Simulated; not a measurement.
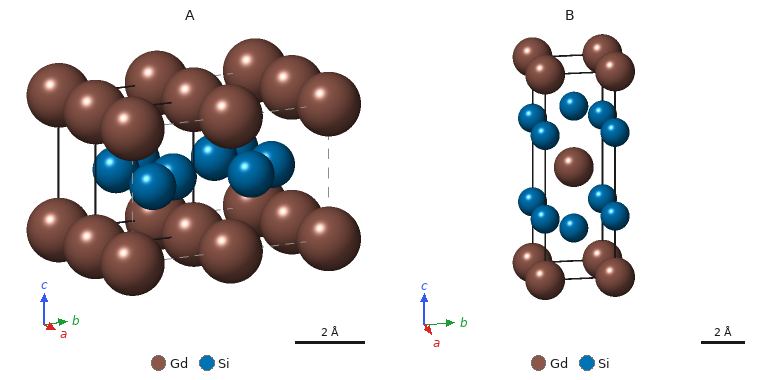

Two structures of GdSi2, each relaxed to rest (conventional cells in solid outline, small ones repeated, not to one scale). Method: DFT PBEsol, scalar-relativistic, plane waves, PAW, with collinear spins.

State the structure in each panel.

Answer. A: AlB₂ type, P6/mmm. B: 6 atoms a cell on a body-centred tetragonal lattice, I4/mmm.

Which of the two does the method prefer?

Answer. A is lower, by 227 meV/atom at this level of theory (energies at zero smearing). Volumes: A 18.7, B 18.7 Å³/atom.

One or both may be structure types tried for this composition rather than known phases.

Timing: of two timed runs behind this (inputs of 3 atoms), the shorter needed 1.9 min of wall time and the longer 3.1 min, on 4 threads (processor not recorded). The program was a development build.
